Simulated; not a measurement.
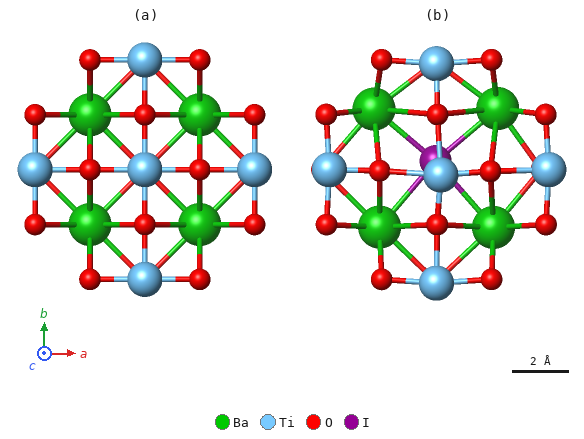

Left: perfect BaTiO3. Right: the same region with one point defect, after relaxing the atoms in a supercell of 40 sites. The picture is a ball-and-stick view of the atoms within 5.4 Å of one point, in a slice 5.0 Å thick across the line of sight, seen along the c axis.

Level of theory: DFT, PBEsol, PAW, plane waves. Settings: plane-wave cutoff 420 eV; k-point mesh 1 × 1 × 1; mesh shifted by (0.25, 0.25, 0.25); collinear spin. Fermi-Dirac smearing of 0.01 eV. A uniform background neutralises the charged cell. The axes drawn are those of the host's conventional cell.

### What kind of defect was made?

An oxygen atom is replaced by iodine.

The charge state of the cell is −1.

### What does the relaxation do around it?

In the host the O atom has 2 Ti at 1.99 Å; the I atom ends with 2 Ti at 2.39 Å, 4 O at 2.76 to 2.83 Å. Of the host's atoms, an oxygen atom moves furthest from its site, by 0.48 Å. The I atom itself moves about 0.31 Å from where it was put, the exact value depending on how a shift of the host is counted. The cell's net moment is 2.00 μB.

Limits of the set-up: the periodic images lie only 7.9 Å apart, so the values are limited by the cell's size; the cell is charged, on a uniform background, and energies carry no finite-size correction.

The PBEsol relaxation behind this (40 atoms in its input) took 18 s on one NVIDIA GB200 GPU, with 8 threads of Arm Neoverse V2. Launch command: `dft run in.yaml --threads 8 --pin off --max-ram 118750MiB --runs-dir r --events-out ev --progress --plain --backend cuda --devices 0, --max-vram 170GiB`. The machine was shared, and the program was a development build.
